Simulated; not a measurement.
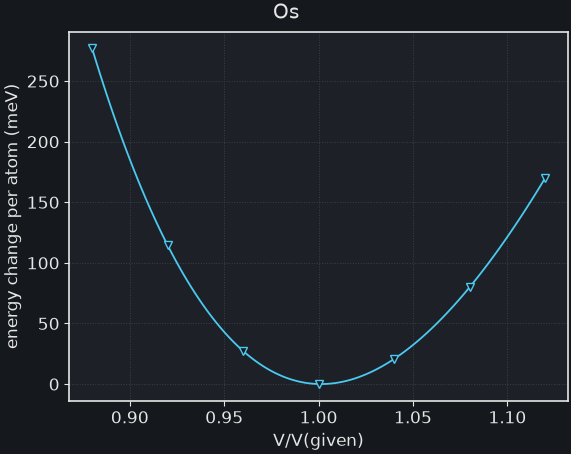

The figure shows the energy change per atom against V/V(given) for Os, space group Pm-3m (No. 221).

Structure:
```xyz
1
Lattice="2.5395 0.0000 0.0000 0.0000 2.5395 0.0000 0.0000 0.0000 2.5395" Properties=species:S:1:pos:R:3 pbc="T T T"
Os    0.0000    0.0000    0.0000
```

Computed with an electronic-structure code: plane-wave DFT, scalar-relativistic PAW made under PBE with cores redone for the functional, no dispersion; the given relaxed cell is scaled uniformly, energy at zero smearing counts from the unscaled cell, pressure at the given Fermi-Dirac smearing is positive in compression. Level: r2SCAN, no spin polarisation.

```tsv
setting	value
wave cutoff	500 eV
smearing width	0.1 eV
k mesh	14×14×14
```

V(given) is 16.38 Å³/atom.

From this curve and the settings, what does the calculation give for the pressure at the same points?

The pressure falls from 50.58 GPa at V/V(given) 0.88 to −24.91 GPa at 1.12, and changes sign near 1.00.

| V/V(given) | pressure (GPa) |
| --- | --- |
| 0.88 | 50.58 |
| 0.92 | 30.11 |
| 0.96 | 13.73 |
| 1.00 | 0.61 |
| 1.04 | −9.89 |
| 1.08 | −18.26 |
| 1.12 | −24.91 |

Run times: 7 timed runs behind this (r2SCAN equation of state) needed 3.8 to 7.3 s of wall time each (median 5.6 s), on one thread of Intel Xeon Platinum 8259CL (Skylake/Cascade Lake). The hosts were shared, so the times are rough. The program was a development build.
